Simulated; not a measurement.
**A series of single points on ThP**

System: ThP (2 atoms in the cell).
Method: DFT HSE06, scalar-relativistic, plane waves, PAW, no spin polarisation.

The 5 runs differ only in the geometry, by an even scaling of the cell at fixed fractional positions.

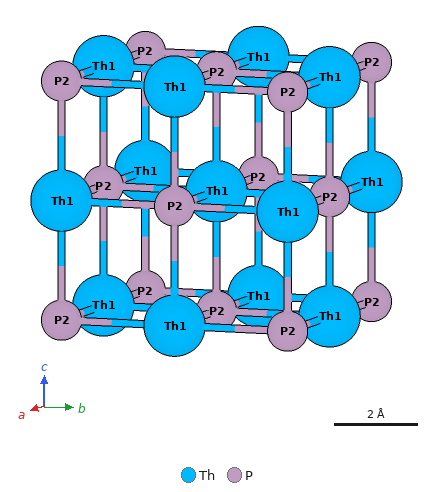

Figure 1. The structure of run 3 (ball-and-stick view of the cell 4 times as large as that of the calculation, set on its symmetry axes, seen slightly off an axis; atoms are numbered from 1 in the order of the input).

**Input of run 3**
```yaml
crystal:
  lattice:
    - [0.0, 2.9207870937, 2.9207870937]
    - [2.9207870937, 0.0, 2.9207870937]
    - [2.9207870937, 2.9207870937, 0.0]
  atoms:
    - { symbol: Th, position: [0.5, 0.5, 0.5] }
    - { symbol: P, position: [0.0, 0.0, 0.0] }
basis:
  ecutwfc: 420
  ecutrho_ratio: 4
kpoints:
  mp_grid: { grid: [6, 6, 6] }
hamiltonian:
  xc: hse06
scf:
  occupations: { method: gaussian, width: 0.05 }
output:
  forces: true
  stress: true
  eigenvalues: true
```

Command:
```bash
dft run input.yaml --threads 4 --pin off --max-ram 8192MiB --backend cpu --events-out ev --progress --plain --runs-dir out
```

Lattice vectors (Å) and fractional positions of run 3:
```
   0.000000    2.920787    2.920787
   2.920787    0.000000    2.920787
   2.920787    2.920787    0.000000
Th  0.500000  0.500000  0.500000
P   0.000000  0.000000  0.000000
```

Run 2 differs from it as follows:
```diff
-    - [0.0, 2.9207870937, 2.9207870937]
-    - [2.9207870937, 0.0, 2.9207870937]
-    - [2.9207870937, 2.9207870937, 0.0]
+    - [0.0, 2.9011839051, 2.9011839051]
+    - [2.9011839051, 0.0, 2.9011839051]
+    - [2.9011839051, 2.9011839051, 0.0]
```

**Results, with one run withheld**

| run | volume per atom (Å³) | free energy per atom, from the lowest run given (meV) | pressure (GPa) |
| --- | --- | --- | --- |
| 1 | 23.921 | 14.61 | 5.13 |
| 2 | 24.419 | ? | ? |
| 3 | 24.917 | 0.00 | −0.25 |
| 4 | 25.117 | 0.91 | −1.19 |
| 5 | 25.416 | 4.40 | −2.54 |

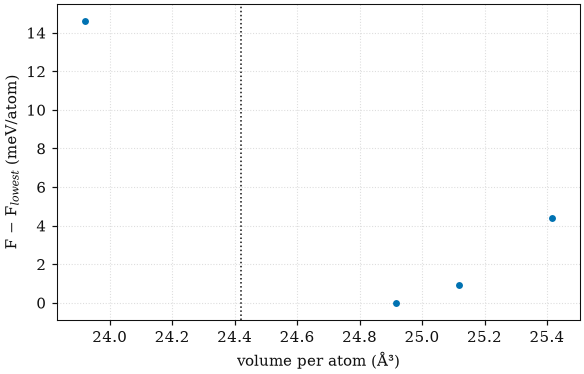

Figure 2. Free energy per atom of the runs given; the dotted line marks run 2.

What should run 2 give?

A quadratic polynomial in V^(−2/3) (the Birch–Murnaghan form), fitted to the 4 runs given, misses them by at most 0.01 meV per atom. With x = V^(−2/3) − 0.11749 Å⁻², it reads F = −0.01084 + 357.14 x + 1.546e+06 x² (meV per atom). At run 2 it gives 3.15 meV per atom, and the run itself gives 3.12. The slope of the fit gives a pressure −dF/dV of 2.30 GPa there, and the run prints 2.30 GPa. The fit has its minimum at 24.868 Å³ per atom, where V d²F/dV² gives 122 GPa: the bulk modulus at this level, since symmetry fixes the shape and the positions.

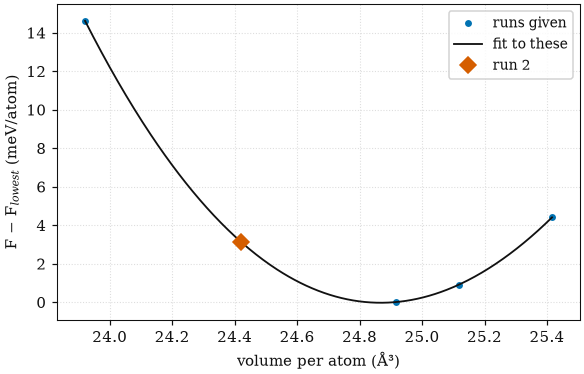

Figure 3. The fit and the withheld run.

**Output, shortened to warnings, some set-up lines, iterations and results (run 2)**
```
Warning: output.stress: scf.convergence.dr2_threshold = 1e-7 eV (the SCF's general default) is looser than the 2e-10 eV advised for a printed stress (1e-10 eV for each atom of the cell: 2). What an SCF threshold leaves in a stress goes as its square root, and in the free energy as the threshold itself, and one threshold admits the most on a small cell: of the crystals measured, under no hybrid …
Warning: output.stress: scf.exx.energy_threshold = 1e-6 eV is looser than the 2e-8 eV advised for a stress under a hybrid functional (1e-8 eV for each atom of the cell: 2). Every SCF of the exchange loop can meet its threshold on dr2 while the loop round them stops early: no threshold on dr2 bounds what that leaves in the stress. Set scf.exx.energy_threshold to 2e-8 eV or tighter. The threshold …
Basis set: ecut = 420 eV, 941 PW (Γ), exchange–correlation on 60×60×60 points (8 copies of the dense FFT grid, shifted against one another)
Symmetry: 48 space group operations
k-points: 16 of 216
Initial density: superposition of atomic densities (neutral atoms: chi_scale 0, normalization atom), corrected by the library's trained network
[...]
SCF iter   1: F=—  HF=-13992.489987 eV  |F-HF|=—  |Δ(HF+E_count)|=         —  Δρ=1.81e-3  dr2=1.31e-3  ethr=1.77e-3  ⟨swp⟩=6.0  Hψ=1062  notcnv=0
SCF iter   2: F=—  HF=-13992.492716 eV  |F-HF|=—  |Δ(HF+E_count)|=   2.73e-3  Δρ=1.01e-3  dr2=3.42e-4  ethr=7.69e-6  ⟨swp⟩=5.5  Hψ=817  notcnv=0
SCF iter   3: F=—  HF=-13992.492711 eV  |F-HF|=—  |Δ(HF+E_count)|=   4.36e-6  Δρ=5.69e-4  dr2=5.20e-5  ethr=2.01e-6  ⟨swp⟩=3.9  Hψ=461  notcnv=0  defer=1
SCF iter   4: F=—  HF=-13992.492769 eV  |F-HF|=—  |Δ(HF+E_count)|=   5.81e-5  Δρ=9.14e-5  dr2=6.14e-6  ethr=3.06e-7  ⟨swp⟩=4.3  Hψ=431  notcnv=0
SCF iter   5: F=—  HF=-13992.492768 eV  |F-HF|=—  |Δ(HF+E_count)|=   9.03e-7  Δρ=5.79e-5  dr2=2.75e-6  ethr=3.61e-8  ⟨swp⟩=4.5  Hψ=472  notcnv=0
[... 12 lines ...]
SCF iter   1: F=—  HF=-13995.570254 eV  |F-HF|=—  |Δ(HF+E_count)|=         —  Δρ=3.41e-5  dr2=7.10e-7  ethr=4.85e-7  ⟨swp⟩=8.1  Hψ=705  notcnv=0
SCF iter   2: F=—  HF=-13995.570254 eV  |F-HF|=—  |Δ(HF+E_count)|=   2.42e-7  Δρ=1.85e-5  dr2=1.59e-7  ethr=2.93e-9  ⟨swp⟩=4.7  Hψ=563  notcnv=0
SCF iter   3: F=—  HF=-13995.570255 eV  |F-HF|=—  |Δ(HF+E_count)|=   3.29e-7  Δρ=9.76e-6  dr2=6.59e-8  ethr=6.32e-10  ⟨swp⟩=5.4  Hψ=733  notcnv=0  defer=14
SCF iter   4: F=-13995.570255 eV  HF=-13995.570255 eV  |F-HF|=2.42e-9  |Δ(HF+E_count)|=   2.68e-8  Δρ=1.93e-6  dr2=3.03e-9  ethr=3.61e-10  ⟨swp⟩=4.6  Hψ=592  notcnv=0  defer=3
SCF 3 converged in 4 iterations: F = -13995.570255 eV  dr2 = 3.03e-9
  Residual-converged pass: ⟨swp⟩=3.9  Hψ=523  notcnv=0  max |occ|·‖R‖ = 2.4e-6 eV (tolerance 2.4e-6 eV)  dr2=3.51e-9  dr2_onsite=2.96e-10  max |Δocc| = 1.3e-9
hybrid outer 2: dexx = +4.784e-7 eV, tail = 9.31e-9 eV, Δε = 2.78e-3 eV (about 7.27e-5 eV left of the loop's levels)
hybrid SCF converged: 2 outer / 11 inner (+8 warm-up), last move |dexx| = 4.78e-7 eV, tail = 9.31e-9 eV
Stability not checked: this state was not tested for a lower state beside it, because the functional holds exact exchange (a hybrid, or Hartree-Fock), whose exchange loop this test does not read (fock_operator; see scf.lower_state_search)
Free energy (F): -13995.570255 eV
Frozen-core exchange: fock
Harris-Foulkes:  -13995.570255 eV  (|F-HF|=2.42e-9)
Internal energy: -13995.569382 eV  (E = F + TS)
E sigma→0 (E₀):  -13995.569818 eV
Entropy (-TS):   -0.000873 eV (-0.437 meV/atom)
Fermi energy:    13.661387 eV
--- Per-component energies (eV) ---
  E_band       = -17.691636
  E_kinetic    = 296.785232
  E_local      = -380.755414  (includes V_loc(G=0)·N_el)
  E_nonlocal   = 188.758533
  E_hartree    = 95.408674
  E_xc         = -359.646162
  E_vxc        = -193.931731  (∫ρ·V_xc dr)
  E_exx        = -30.907801  (= α·E_x^exact, valence–valence)
  E_paw        = -12681.168046  (= ΣΔE_a)
  E_vpaw       = -57.550857  (= ΣTr[D̂ρ^β])
  E_aug_tail   = 0.000003  (compensation charges beyond the density's cutoff)
  E_ewald      = -1123.718638
  E_core_change = -0.325764  (= ΣΔE_core)
  E_smearing   = -0.000873  (= −TS)
  E_closure    = 0.000002  (closes the sum)
  Σ components = -13995.570255   (vs F -13995.570255, Δ=0.00e0)
--- Forces (eV/Å), atoms counted from 1 ---
  atom   1  Th     0.00000000     0.00000000    -0.00000000
  atom   2  P     -0.00000000    -0.00000000    -0.00000000
  max |Σ_I F_I| component: 4.01e-30 eV/Å
--- Stress (GPa, compression-positive) ---
        2.297800       0.000000      -0.000000
       -0.000000       2.297800      -0.000000
        0.000000      -0.000000       2.297800
  P = ⅓ Tr σ = 2.2978 GPa (22.978 kbar)
```

The program warns: the exchange loop's threshold is looser than advised for the stress; the SCF threshold is looser than advised for the printed stress. Spin–orbit coupling is left out, which matters for Th.

Timing: 5 timed runs behind this (HSE06 single point; inputs of 2 atoms) took 14 to 15 s of wall time each (median 15 s), on 4 threads of Arm Neoverse V2. The hosts were shared, and the program was a development build.
